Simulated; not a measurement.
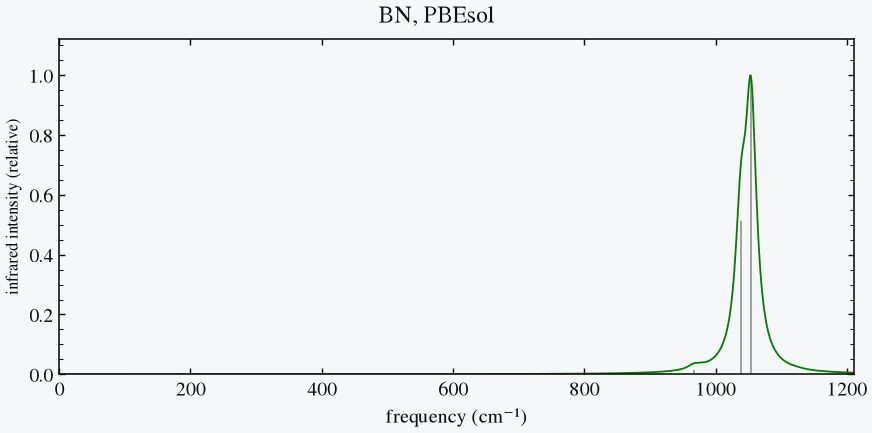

Plotted: infrared spectrum of the zone-centre phonons for BN, space group P6_3mc (No. 186) (cell built by us, not taken from a database). Lines are broadened by Lorentzians of 21 cm⁻¹ full width; the spectrum is scaled to its strongest line. These are zero-field (TO) frequencies; inactive modes don't show.

The given structure:
```yaml
crystal:
  lattice:
    - [2.54510, 0.00000, 0.00000]
    - [-1.27255, 2.20412, 0.00000]
    - [0.00000, 0.00000, 8.36592]
  atoms:
    - { symbol: B, position: [0.00000, 0.00000, 0.00040] }
    - { symbol: B, position: [0.33333, 0.66667, 0.24971] }
    - { symbol: B, position: [0.00000, 0.00000, 0.50040] }
    - { symbol: B, position: [0.66667, 0.33333, 0.74971] }
    - { symbol: N, position: [0.00000, 0.00000, 0.18698] }
    - { symbol: N, position: [0.33333, 0.66667, 0.43791] }
    - { symbol: N, position: [0.00000, 0.00000, 0.68698] }
    - { symbol: N, position: [0.66667, 0.33333, 0.93791] }
```

How it was computed, with an electronic-structure code: perturbation theory at the zone centre of a relaxed insulator, optical modes (intensities summed over a level), dielectric tensors and Born charges, a negative frequency is imaginary, spin-unpolarised plane waves. Level: PBEsol.

- periodic directions: 3
- potentials: PAW
- wave cutoff: 420 eV
- k mesh: 9×9×4

Which are the strongest infrared lines?

Answer. The strongest infrared line is at 1054.1 cm⁻¹, followed by 1038.8 (51 % of it).

The computed values:

```
frequency (cm⁻¹)  degeneracy  infrared ((debye/Å)²/amu)
           339.2           2                          0
           349.5           2                          0
           474.1           2                      0.002
           627.1           1                          0
           634.9           1                          0
           966.5           1                       1.67
           977.6           2                      0.618
          1004.1           2                          0
          1025.3           2                          0
          1038.8           1                       53.7
          1054.1           2                        105
          1123.0           1                      0.161
          1223.1           1                          0
          1239.2           1                          0
```

Cost: the PBEsol phonon run behind this needed 48 s of wall time on 4 threads of Intel Xeon Platinum 8488C (Sapphire Rapids), with a peak memory of 0.89 GiB. The command was `dft run input.yaml --threads 4 --pin off --max-ram 7372MiB --backend cpu --events-out ev --progress --plain --runs-dir out`. The host was shared with other jobs. The program was a development build.
